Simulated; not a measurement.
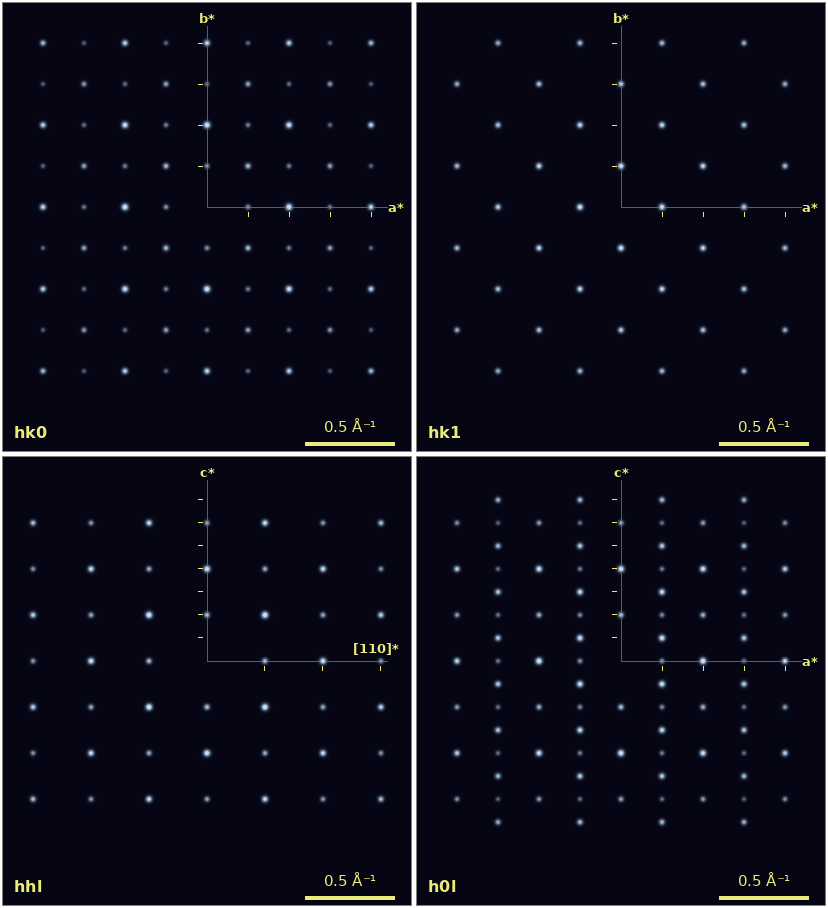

Simulated precession-type sections (X-rays; kinematic intensities, B = 0.5 Å²). The ticks mark integer indices of the conventional cell.

Q: What cell do the layers give?

A: a* = 0.231, b* = 0.231, c* = 0.130 Å⁻¹; the cell is tetragonal with a = 4.33 Å, c = 7.71 Å.

Q: Which reflection conditions do the layers show?

A: Reflections are present only under these conditions. hkl: no condition; hk0: no condition; h0l: no condition; hhl: l = 2n; h00: no condition; 00l: l = 2n. The lattice is primitive (P). Further gaps, such as 0 2 1, 2 0 1, 2 0 3, come from atoms on special positions, not from the group's general conditions.

Q: Which space groups fit?

A: The intensities have Laue symmetry 4/mmm (the hk0 layer shows 4mm, hk1 shows 4mm). With these conditions the candidates are P4_2mc (No. 105), P-42c (No. 112), P4_2/mmc (No. 131). Diffraction geometry alone does not choose among them; the structure has P4_2/mmc. The compound is ThAs. Structure: the geometry relaxed at fixed volume with DFT PBE, scalar-relativistic, plane waves, PAW; the starting structure was generated, so it need not be a known form of this composition.

Cost: a run of the PBE fixed-volume relaxation behind this (4 atoms in its input) took 13 s on 2 threads of AMD EPYC 9R45 (Zen 5). The command was `dft run input.yaml --threads 2 --pin off --max-ram 3072MiB --backend cpu --events-out ev --progress --plain --runs-dir out`. The host was shared, so the time is rough. The program was a development build.
